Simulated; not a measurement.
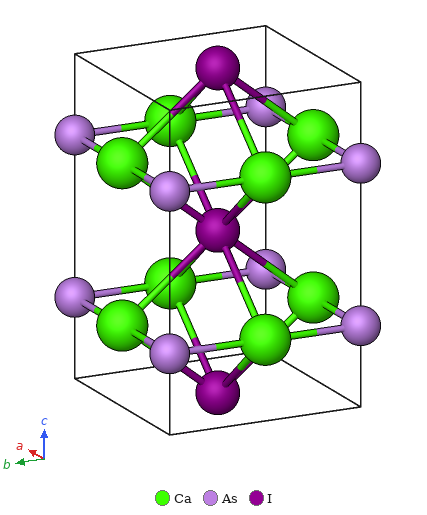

Ball-and-stick drawing of the structure, looking from a general direction. The edges of the simulation cell are marked.

Input deck:
```yaml
crystal:
  lattice:
    - [3.9212559363, -3.922251579, 0.0]
    - [3.9212559363, 3.922251579, 0.0]
    - [0.0, 0.0, 8.8361529771]
  atoms:
    - { symbol: Ca, position: [0.5000812847, 1.0000111518, 0.75] }
    - { symbol: Ca, position: [0.4999187153, -1.11518e-05, 0.25] }
    - { symbol: Ca, position: [1.0000111518, 0.5000812847, 0.25] }
    - { symbol: Ca, position: [-1.11518e-05, 0.4999187153, 0.75] }
    - { symbol: As, position: [0.9999227264, 7.72736e-05, 0.25] }
    - { symbol: As, position: [7.72736e-05, 0.9999227264, 0.75] }
    - { symbol: I, position: [0.5, 0.5, 0.5] }
    - { symbol: I, position: [0.5, 0.5, 0.0] }
kpoints:
  mp_grid: { grid: [6, 6, 4] }
  band_path:
    path:
      - [0.0, 0.0, 0.0]
      - [-0.5, 0.5, 0.0]
      - [-0.4998730938, 0.5001269062, 0.0]
      - [0.4998730938, 0.4998730938, 0.0]
      - [0.0, 0.0, 0.5]
      - [0.4998730938, 0.4998730938, 0.5]
      - [-0.4998730938, 0.5001269062, 0.5]
      - [-0.5, 0.5, 0.5]
      - [0.0, 0.5, 0.0]
    npoints: 1
hamiltonian:
  xc: r2scan
  dispersion: rvv10
scf:
  occupations: { method: fermi_dirac, width: 0.03 }
  n_extra_bands: 6
output:
  forces: true
  stress: true
  eigenvalues: true
```
Run as:
```sh
dft run input.yaml --threads 4 --pin off --max-ram 4608MiB --backend cpu --events-out ev --progress --plain --runs-dir out
```

The calculation used DFT, r2SCAN+rVV10, plane waves, PAW, with a 500 eV plane-wave basis, k-points on a 6×6×4 grid, Fermi-Dirac smearing of 0.03 eV, no spin polarisation.

Question: What is the band gap, if any?

Answer: A semiconductor at this level, with a gap of 0.15 eV, direct.

Question: State the hydrostatic pressure.

Answer: The computed pressure is 0.0 GPa, close to zero.

The initial geometry was a structure type filled with these elements by a generator (whether the compound takes this form wasn't checked). Earlier steps of the study may have refined or changed the cell and positions. It went into a calculation with the program.

The r2SCAN+rVV10 single point behind this (8 atoms in its input) took 35 s on 4 threads of Arm Neoverse V2, with a peak memory of 1.8 GiB. The host was shared, and the program was a development build.
